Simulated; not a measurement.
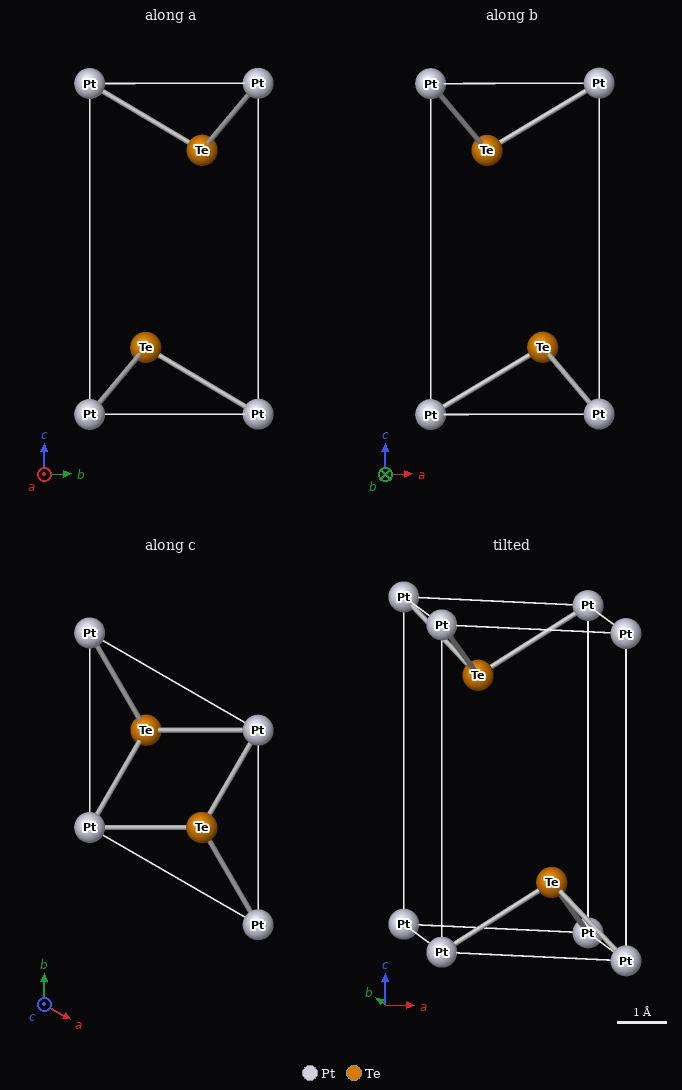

The image is a ball-and-stick drawing of a crystal, viewed along the a axis, along the b axis, along the c axis and slightly off an axis. The wireframe shows the unit cell.

Lattice parameters: a = 4.0313 Å, b = 4.0314 Å, c = 6.8572 Å, α = 90.000°, β = 89.848°, γ = 120.001°.

> Convert the drawing into a CIF in P1 with every atom of the cell, with free fractional coordinates to two decimals.

```cif
data_structure
_symmetry_space_group_name_H-M 'P 1'
_symmetry_Int_Tables_number 1
_cell_length_a 4.0313
_cell_length_b 4.0314
_cell_length_c 6.8572
_cell_angle_alpha 90.000
_cell_angle_beta 89.848
_cell_angle_gamma 120.001
_cell_volume 96.51
loop_
_atom_site_label
_atom_site_type_symbol
_atom_site_fract_x
_atom_site_fract_y
_atom_site_fract_z
_atom_site_occupancy
Pt1 Pt 0.00 0.00 0.00 1
Te1 Te 0.67 0.33 0.20 1
Te2 Te 0.33 0.67 0.80 1
```

The cell started as a random cell made by a generator, so it need not be a real form of the compound. It was relaxed at fixed volume with DFT PBE, scalar-relativistic, plane waves, PAW.

Time and hardware: the PBE fixed-volume relaxation behind this (3 atoms in its input) took 68 s of wall time on one thread of Intel Xeon 6975P-C (Granite Rapids), with a peak memory of 0.7 GiB. The host was shared, so the time is rough. The program was a development build.
